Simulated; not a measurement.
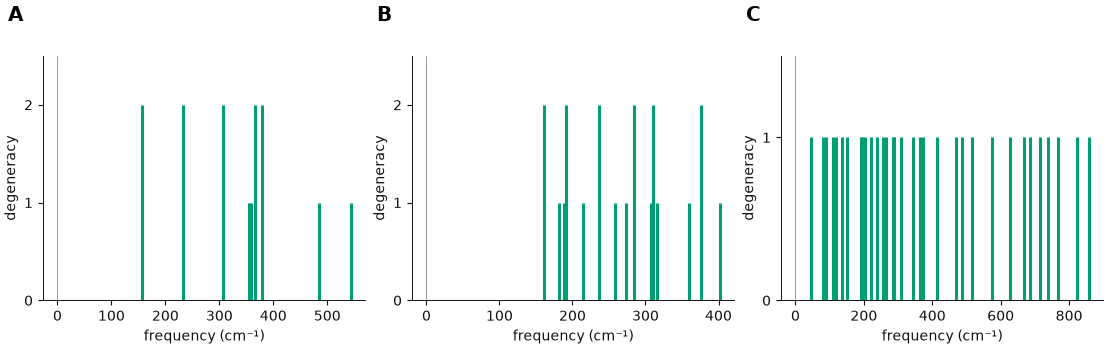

Each panel shows the zone-centre optical phonon frequencies (the three acoustic modes are left out) for one of these solids: Al₄Co₃Ru, P4/mmm (No. 123), 12.2 Å³/atom; AsO₂, P1 (No. 1), 16.0 Å³/atom; Mg₂ZnO₃, I4/mmm (No. 139), 9.8 Å³/atom.

Method: harmonic phonon frequencies at the zone centre with atoms at rest in the given cell, without the long-range term of polar modes, the three translations left out, imaginary frequencies are negative; plane waves with PAW datasets, Γ-centred k mesh. Level: PBE, no spin polarisation.

> Which panel belongs to which solid?

A is Mg₂ZnO₃ (modes from 156.6 to 543.6 cm⁻¹); B is Al₄Co₃Ru (modes from 161.1 to 401.8 cm⁻¹); C is AsO₂ (modes from 45.8 to 857.6 cm⁻¹).

For Al₄Co₃Ru, limits of the calculation: metal sensitive to the k mesh; no spin polarisation, a magnetic state may lie lower.

Timing: 3 timed runs behind this (PBE phonon) needed 16 to 34 min of wall time each, on 1 to 4 threads of various AMD EPYC and Intel Xeon processors. The hosts were shared, and the program was a development build.
